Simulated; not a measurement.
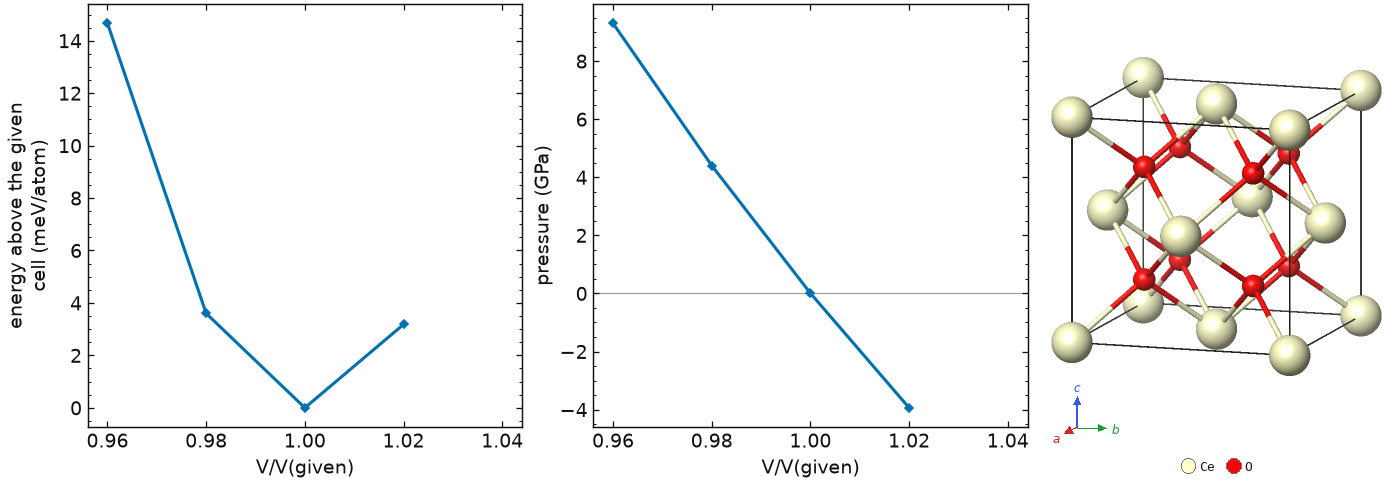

The figure shows the energy above the given cell and pressure against V/V(given) for CeO₂, space group Fm-3m (No. 225) (cell built by us, not taken from a database). The conventional cell is drawn beside the plot.

Cell as given: a = 3.814 Å, b = 3.814 Å, c = 3.814 Å, α = 60.00°, β = 60.00°, γ = 60.00°; 3 atoms.

How it was computed, with an electronic-structure code: plane-wave density functional theory, PAW datasets, Gaussian smearing 0.05 eV: equation of state, the given cell scaled in volume with shape and atoms relaxed at each volume (as far as symmetry leaves them free); third-order Birch-Murnaghan fit. Level: HSE06, no spin polarisation.

```
    setting   value
    PAW set  soft_2
wave cutoff  420 eV
     k mesh   6×6×6
```

V(given) is 13.08 Å³/atom.

The point at V/V(given) 1.04 is left out of the plot. What does the calculation give there?

```csv
V/V(given),energy above the given cell (meV/atom),pressure (GPa)
1.04,12.64,-7.5
```

Keep in mind: stress loosely converged.

Time and hardware: 5 of the runs behind this (HSE06 single point; inputs of 3 atoms) took 6.6 to 39 s of wall time each (median 6.8 s), on 4 threads of AMD EPYC 9B45 (Zen 5). The hosts were shared with other jobs. The program was a development build.
